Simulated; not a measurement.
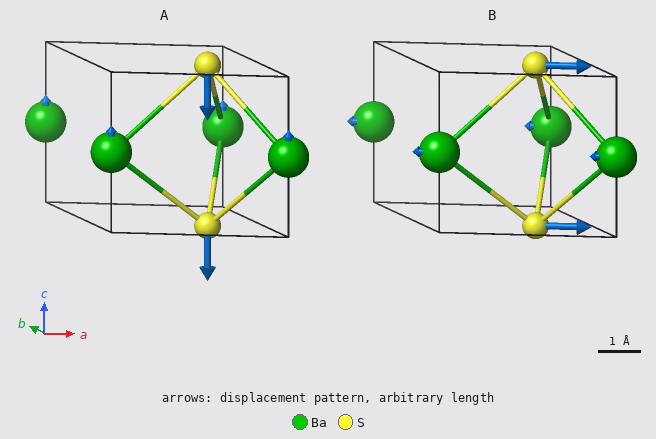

Modes of solid BaS (a generated structure), space group P-6m2 (No. 187), at the zone centre (one member of each degenerate set). The blue arrows give the relative displacements of the atoms. Style: ball-and-stick. Shown: the cell of the calculation, slightly off an axis.

These are results of DFT PBE, scalar-relativistic, plane waves, PAW, not measurements.

Frequencies are those without the non-analytic (LO–TO) term.

**Which are infrared-active and which Raman-active?**

A is A₂″, infrared-active by symmetry (138 cm⁻¹). B is E′, infrared- and Raman-active by symmetry (150 cm⁻¹).

Time and hardware: the PBE phonon run behind this took 4.9 min on one thread of Arm Neoverse V2, with a peak memory of 0.68 GiB. The host was shared, and the program was a development build.
